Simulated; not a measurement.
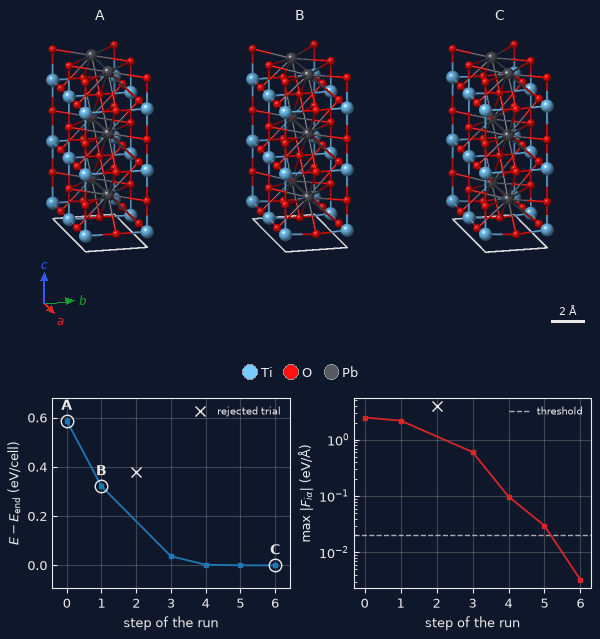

Frames of a relaxation of a slab of composition TiPbO$_{3}$ (cut from the Pm-3m phase), marked on the history of the run. The picture is a ball-and-stick view of the 2 × 1 repeat of the cell, outlined in the plane, without the vacuum (origin shifted), seen slightly off an axis.

The slab is the (1 0 0) face of TiPbO3.

All numbers below come from DFT PBE, scalar-relativistic, plane waves, PAW. (plane-wave cutoff 420 eV; k-point mesh 7 × 7 × 1; occupations gaussian; smearing width 0.05 eV; no spin polarisation; dipole correction; atoms relaxed in a fixed cell; force threshold 0.02 eV/Å; at most 60 steps)

What happens along the run?

Answer. Over 5 accepted moves (6 points after the start) the energy falls by 0.587 eV per cell of the calculation. Largest force component: 2.5 eV/Å at the start, 0.0033 eV/Å at the end. The line search rejected the trial step at point 2 of the run, counted from 0. A Pb atom moves most relative to the structure's centre: 0.29 Å along the normal (−c). By element the largest moves are Pb 0.29 Å, Ti 0.18 Å, O 0.11 Å. The lattice vectors keep their values. Near-neighbour distances that change, for instance: O–Pb 2.805 → 3.039 Å, O–Ti 1.983 → 2.177 Å, O–Pb 2.805 → 2.998 Å, O–Ti 1.983 → 1.802 Å. Among the angles between lasting bonds that change: O–Ti–O 180.0° → 170.9°, Ti–O–Ti 180.0° → 170.9°, O–Ti–O 90.0° → 94.5°. From step 0 to 1: a Pb atom moves most (0.20 Å), energy −0.266 eV per cell of the calculation. From step 1 to 6: Pb and Ti atoms move most (0.13 Å), energy −0.321 eV per cell of the calculation.

```csv
step,"E − E(0), meV/atom","largest force component, eV/Å",note
0,0.00,2.4890,
1,-17.72,2.1941,
2,-13.93,3.9167,rejected
3,-36.67,0.6062,
4,-38.95,0.0983,
5,-39.13,0.0298,
6,-39.14,0.0033,
```

Time and hardware: the PBE relaxation behind this (15 atoms in its input) took 2 min of wall time on 4 threads of Arm Neoverse V1, with a peak memory of 1.1 GiB. Command: `dft run input.yaml --threads 4 --pin off --max-ram 9216MiB --backend cpu --events-out ev --progress --plain --runs-dir out`. The host was shared, and the program was a development build.
